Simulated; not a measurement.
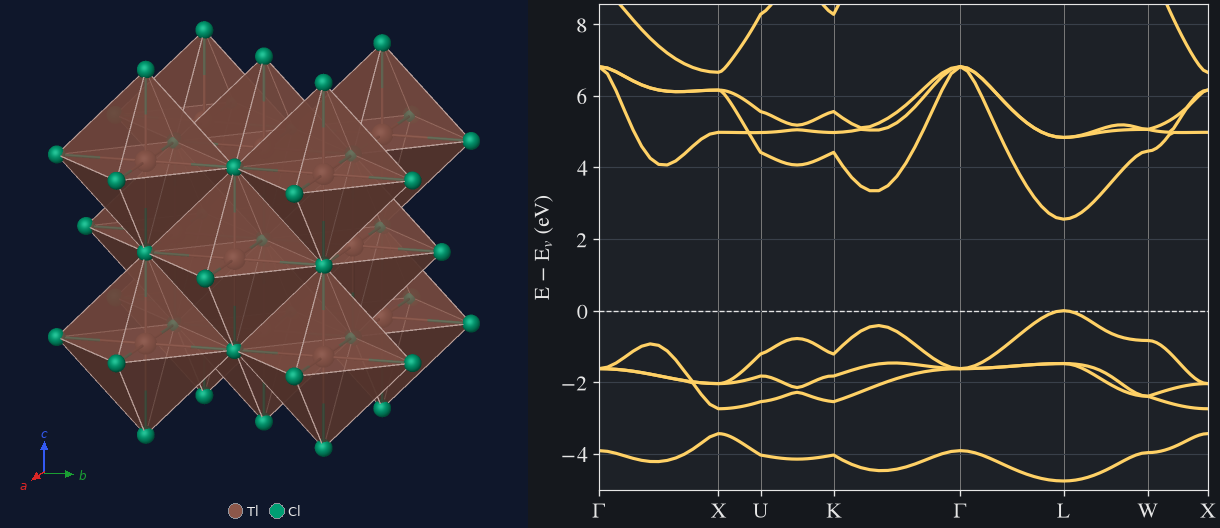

Band structure, beside the structure. Energies are counted from the top of the valence band. The path runs straight from each named point to the next.

This input was run:

```
crystal:
  lattice:
    - [0.0, 3.2655081201, 3.2655081201]
    - [3.2655081201, 0.0, 3.2655081201]
    - [3.2655081201, 3.2655081201, 0.0]
  atoms:
    - { symbol: Tl, position: [0.0, 0.0, 0.0] }
    - { symbol: Cl, position: [0.5, 0.5, 0.5] }
kpoints:
  mp_grid: { grid: [12, 12, 12] }
  band_path:
    path:
      - [0.0, 0.0, 0.0]
      - [0.5, 0.0, 0.5]
      - [0.625, 0.25, 0.625]
      - [0.375, 0.375, 0.75]
      - [0.0, 0.0, 0.0]
      - [0.5, 0.5, 0.5]
      - [0.5, 0.25, 0.75]
      - [0.5, 0.0, 0.5]
    npoints: 14
scf:
  occupations: { method: fermi_dirac, width: 0.05 }
hamiltonian:
  xc: pbe
  pseudopotentials: { kind: all_electron, lapw: { basis_error: 0.001 } }
output:
  forces: true
  stress: true
  eigenvalues: true
  populations: true
  dos: { projected: true, de: 0.2, e_range: [-14, 8] }
```

Launched with:
```bash
dft run input.yaml --threads 1 --pin off --max-ram 2048MiB --backend cpu --events-out ev --progress --plain --runs-dir out
```

### What does the band structure say about the gap?

A semiconductor. The gap along this path is 2.56 eV and direct: both edges lie at L.

### What are the direct gaps at W, U and K?

The direct gaps are 5.29 eV at W, 5.64 eV at U and 5.64 eV at K.

### How much do the top valence band and the lowest conduction band disperse along the path?

The top valence band spans 2.0 eV and the lowest conduction band 4.3 eV.

### How many bands meet at the valence-band top?

The top valence level at L is a single band, not degenerate (spin aside).

Spin-orbit coupling is left out, which matters for Tl.

The calculation behind this (2 atoms in its input) took 23 s (wall time) on one thread of Arm Neoverse V1. The host was shared, so the time is rough. The program was a development build.
